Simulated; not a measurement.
```
CELL_PARAMETERS angstrom
3.66209 -6.34292 0.00000
-7.32417 0.00000 0.00000
0.00000 0.00000 -8.12602
ATOMIC_POSITIONS crystal
Gd 0.33333 0.66667 0.37500
Gd 0.33333 0.66667 0.87500
Gd 0.66667 0.33333 0.12500
Gd 0.66667 0.33333 0.62500
Cl 0.69758 0.61015 0.37500
Cl 0.69758 0.61015 0.87500
Cl 0.91257 0.30242 0.37500
Cl 0.91257 0.30242 0.87500
Cl 0.38985 0.08743 0.37500
Cl 0.38985 0.08743 0.87500
Cl 0.30242 0.38985 0.12500
Cl 0.30242 0.38985 0.62500
Cl 0.08743 0.69758 0.12500
Cl 0.08743 0.69758 0.62500
Cl 0.61015 0.91257 0.12500
Cl 0.61015 0.91257 0.62500
```

Space group P6₃/m; a generated structure, not necessarily the stable one; Hubbard U of 6 eV on Gd f only; spin-polarised.

Method: DFT PBEsol+U, scalar-relativistic, plane waves, PAW.

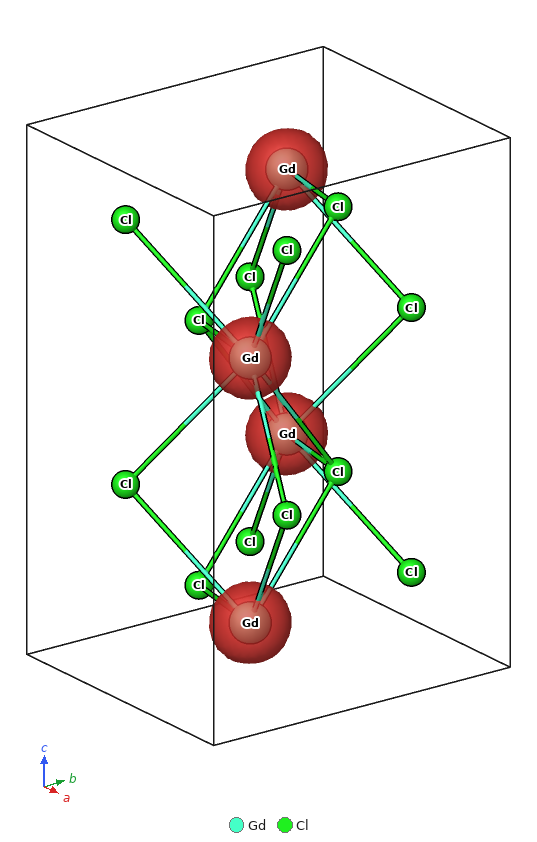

GdCl₃. Isosurface of the magnetisation density (up minus down) at +2 e/Å³ (red), seen slightly off an axis. Sticks mark near contacts.

The density is the valence pseudo-density of a PAW calculation; it isn't the true density close to the nuclei.

**Describe the spin distribution.**

The spin density sits on Gd: +7.0 μB (×4) in one cell of 16 atoms: parallel moments (a ferromagnetic arrangement) in this solution. The cell of the calculation (16 atoms) carries 28.0 μB of net spin moment.

Run time: the PBEsol+U single point behind this (16 atoms in its input) needed 8.7 s of wall time on 8 threads of Arm Neoverse V2, with a peak memory of 1.7 GiB. Launch command: `dft run input.yaml --threads 8 --pin off --max-ram 14336MiB --backend cpu --events-out ev --progress --plain --runs-dir out`. The host was shared with other jobs. The program was a development build.
